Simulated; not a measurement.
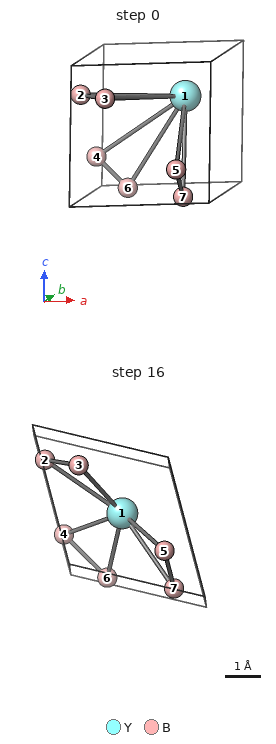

The structure of solid YB6 (built on the random type) (coarse preliminary run) before (top) and after (bottom) a relaxation, at one scale.

Style: ball-and-stick. Shown: the cell of the calculation, slightly off an axis.

Case: random cell with space group R3m (No. 160).

These are results of DFT PBE, scalar-relativistic, plane waves, PAW, not measurements.

The input:
```yaml
crystal:
  lattice:
    - [2.8283607268, 1.632954827, 2.5188023276]
    - [-2.8283607268, 1.632954827, 2.5188023276]
    - [0.0, -3.2659096539, 2.5188023276]
  atoms:
    - { symbol: "Y", position: [0.6666666667, 0.6666666667, 0.6666666667] }
    - { symbol: B, position: [0.0145744211, 0.2419816638, 0.7580183362] }
    - { symbol: B, position: [0.2419816638, 0.0145744211, 0.7580183362] }
    - { symbol: B, position: [0.0145744211, 0.7580183362, 0.2419816638] }
    - { symbol: B, position: [0.7580183362, 0.0145744211, 0.2419816638] }
    - { symbol: B, position: [0.2419816638, 0.7580183362, 0.0145744211] }
    - { symbol: B, position: [0.7580183362, 0.2419816638, 0.0145744211] }
basis:
  ecutwfc: 420
kpoints:
  mp_grid: { grid: [6, 6, 6] }
hamiltonian:
  xc: pbe
scf:
  occupations: { method: gaussian, width: 0.1 }
  lower_state_search: "off"
output:
  forces: true
  stress: true
  eigenvalues: true
relax:
  adjacent_minimum: "off"
  f_tol: 0.04
  max_steps: 70
  cell: { stress_tol: 0.4 }
```

Command:
```bash
dft run input.yaml --threads 1 --pin off --max-ram 2560MiB --backend cpu --events-out ev --progress --plain --runs-dir out
```

### Describe what moved and what it gained.

Y1 moves most relative to the cell: 0.60 Å along [−1 −1 −1]. Largest moves by element: Y 0.60 Å, B 0.13 Å. The drawn cell changes as follows: a = b = c 4.124 → 4.339 Å (+5.2 %), α 86.6° → 109.4°, β 86.6° → 109.4°, γ 86.6° → 109.4°; the volume changes by −9.7 %. Some distances before and after: Y1–B2 5.185 → 2.812 Å, B2–B5 2.674 → 1.767 Å, Y1–B2 (another image) 2.226 → 2.795 Å, B2–B3 1.286 → 1.779 Å. Bond angles that change, for instance: Y1–B4–B5 129.8° → 161.6°, Y1–B4–Y1 152.0° → 126.9°, Y1–B4–B6 169.0° → 161.6°. The space group (tolerance 0.01 Å) goes from R3m (No. 160) to R-3m (No. 166). The energy falls by 2324 meV per atom in 14 accepted moves (16 points after the start). Largest force component: 10 eV/Å at the start, 0.0051 eV/Å at the end. Pressure: 86.23 GPa at the start and 0.10 GPa at the end. At 2 points the geometry stayed and the basis and grid were re-selected for the new cell (energy shift of 28.8 meV per atom at most each time).

The PBE cell relaxation behind this (7 atoms in its input) took 1.8 min of wall time on one thread of Arm Neoverse V1, with a peak memory of 0.36 GiB. The host was shared, so the time is rough. The program was a development build.
